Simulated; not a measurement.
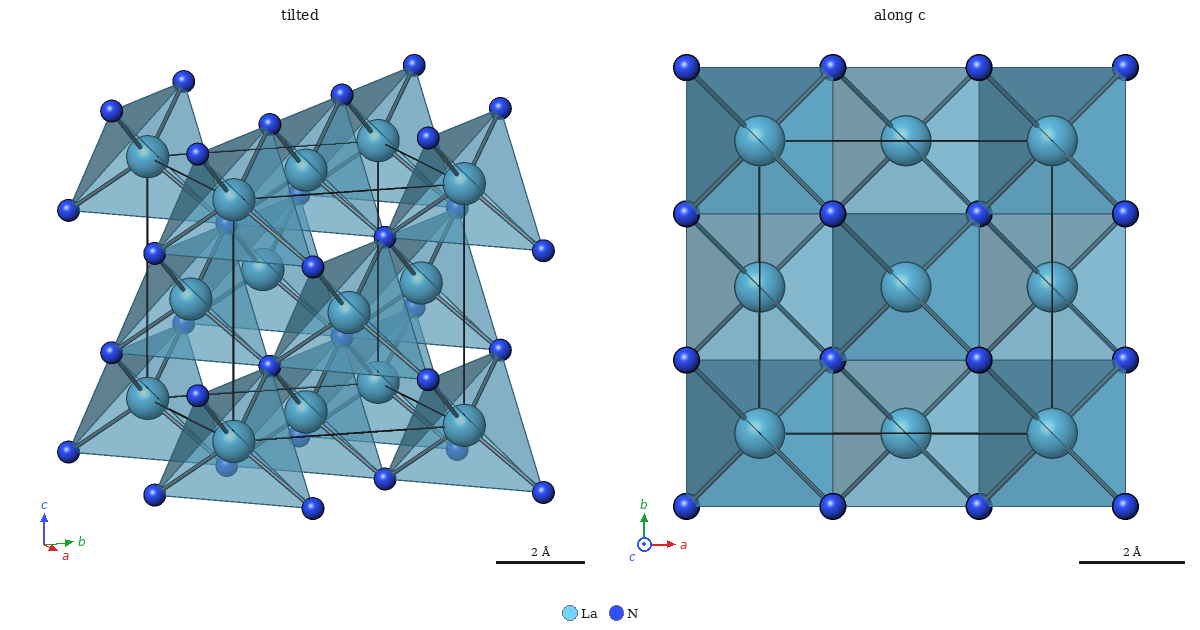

Drawn in the polyhedral manner and seen slightly off an axis and along the c axis. The parallelepiped is the conventional unit cell. Some neighbours outside the box are added.

LaN, zinc blende (sphalerite type), space group F-43m (No. 216), a = 5.613 Å, b = 5.613 Å, c = 5.613 Å, α = 90.00°, β = 90.00°, γ = 90.00°. The structure was taken from a structure type filled with these elements by a generator (whether the compound takes this form wasn't checked). Earlier steps of the study may have refined or changed the cell and positions. A calculation with the program used it as input.

This one geometry was computed with an electronic-structure code (DFT, plane waves, PAW) at six levels of theory: r2SCAN, HSE06, PBE, PBE with spin-orbit coupling, PBEsol and LDA.

Question: Which level gives the highest pressure at this volume, and what does that say about its equilibrium volume?

Answer: Highest: r2SCAN (-0.4 GPa), PBE (0.0 GPa) and PBE with spin-orbit coupling (-0.1 GPa), which points to the largest equilibrium volume. Lowest, with the smallest volume: LDA (-5.1 GPa). Levels within 0.5 GPa of each other can't be told apart.

Question: How does the band gap change with the level of theory?

Answer: LDA: a gap of 1.00 eV on the k-mesh; PBEsol: a gap of 1.05 eV on the k-mesh; PBE with spin-orbit coupling: a gap of 1.09 eV on the k-mesh; PBE: a gap of 1.17 eV, indirect; r2SCAN: a gap of 1.51 eV on the k-mesh; HSE06: a gap of 2.17 eV on the k-mesh.

Question: Collect the results in a table.

Answer:
| level | cutoff (eV) | k-mesh of the run's cell | gap (eV) | pressure (GPa) |
| --- | --- | --- | --- | --- |
| r2SCAN | 500 | 10×10×10 | 1.51 | -0.4 |
| HSE06 | 420 | 6×6×6 | 2.17 | -1.0 |
| PBE | 420 | 10×10×10 | 1.17 | 0.0 |
| PBE with spin-orbit coupling | 420 | 10×10×10 | 1.09 | -0.1 |
| PBEsol | 420 | 10×10×10 | 1.05 | -3.1 |
| LDA | 420 | 10×10×10 | 1.00 | -5.1 |

Gaps are taken on the k-mesh, the band path or extra points of each run.

Wall time of the runs with 2 atoms in the input: LDA single point, 3.1 s; PBEsol single point, 3.2 s; r2SCAN single point, 7.7 s; PBE single point with spin-orbit coupling, 17 s; PBE single point, 20 s; HSE06 single point, 48 s. They ran on 2 threads of Arm Neoverse N1. Launch command: `dft run input.yaml --threads 2 --pin off --max-ram 2662MiB --backend cpu --events-out ev --progress --plain --runs-dir out`. This isn't a like-for-like benchmark. The hosts were shared, so the times are rough. The program was a development build.
